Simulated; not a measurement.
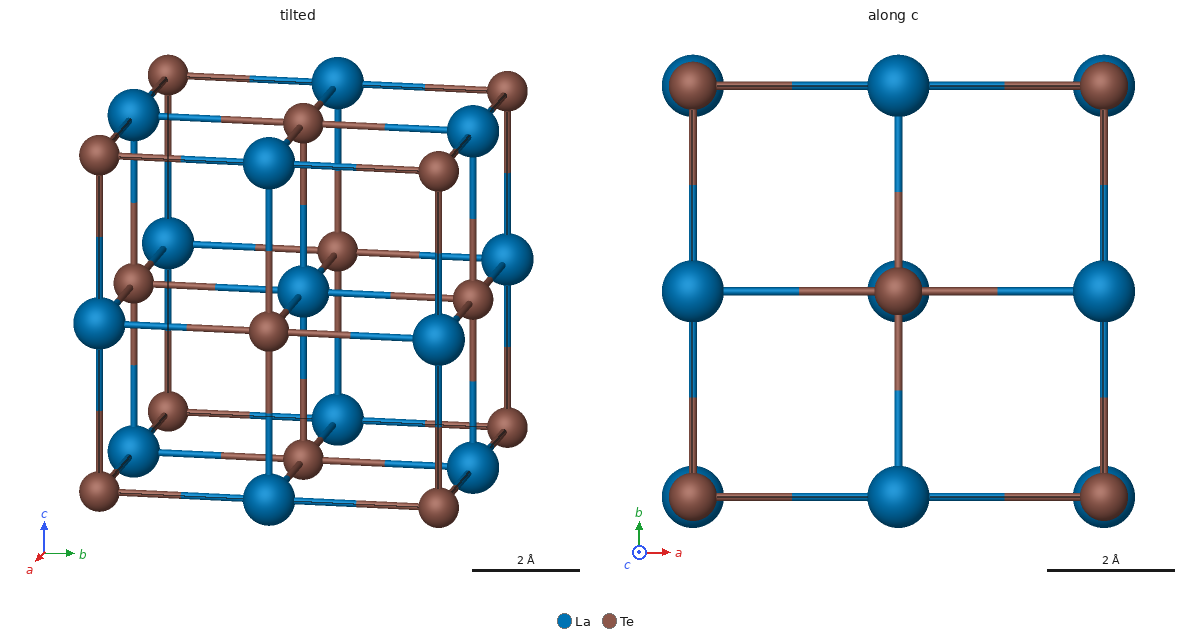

This ball-and-stick model is shown slightly off an axis and along the c axis. One conventional unit cell is outlined, and atoms on its boundary appear in each equivalent place. Cell: a = 6.49 Å, b = 6.49 Å, c = 6.49 Å, α = 90.00°, β = 90.00°, γ = 90.00°.

The model was built from a structure type known for this compound. Earlier steps of the study, as a rule a relaxation of our own, may have changed the cell and positions, so they can lie some per cent off the listed ones. It went into a calculation with the program.

Give a description of the structure.

Answer. The stoichiometry is LaTe. The atoms follow space group Fm-3m (No. 225); the Bravais lattice is face-centred cubic. The arrangement is known as rock salt (NaCl type). Content of the cell: 4 La, 4 Te (Z = 4). Each La has six Te in an octahedral arrangement at about 3.2 Å. The coordination shell of Te holds six La in an octahedral arrangement at about 3.2 Å. The bonds build a three-dimensional framework.

Theory: DFT r2SCAN, scalar-relativistic, plane waves, PAW. Numerical settings: a basis cut at 500 eV, k-points about 0.17 Å⁻¹ apart, Gaussian smearing of 0.05 eV, no spin polarisation.

Does it come out as a metal, or with a gap?

Answer. No gap: in this calculation bands cross the Fermi level.

What charge does Bader's analysis assign to each element?

Answer. La +1.50 e; Te -1.50 e.

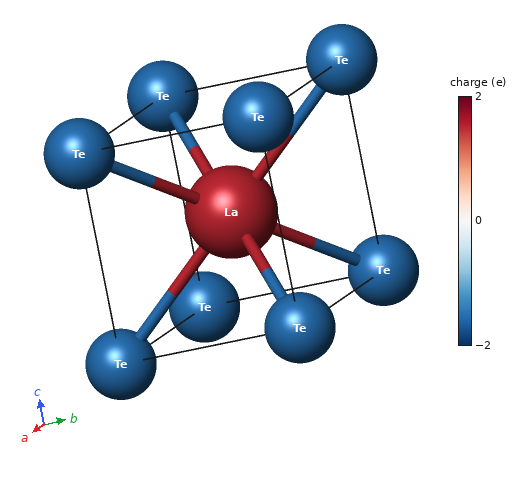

The atoms coloured by those charges. The run's cell of 2 atoms is drawn, so axes and origin can differ from the first picture.

Is this an equilibrium geometry for the method given?

Answer. Yes. All forces vanish to within 0.01 eV/Å. The pressure is 0.0 GPa, close to zero.

Timing: a run of the r2SCAN single point behind this (2 atoms in its input) took 10 s of wall time on 2 threads of Intel Xeon 6975P-C (Granite Rapids), with a peak memory of 0.67 GiB. The command was `dft run input.yaml --threads 2 --pin off --max-ram 3072MiB --backend cpu --events-out ev --progress --plain --runs-dir out`. The host was shared, so the time is rough. The program was a development build.
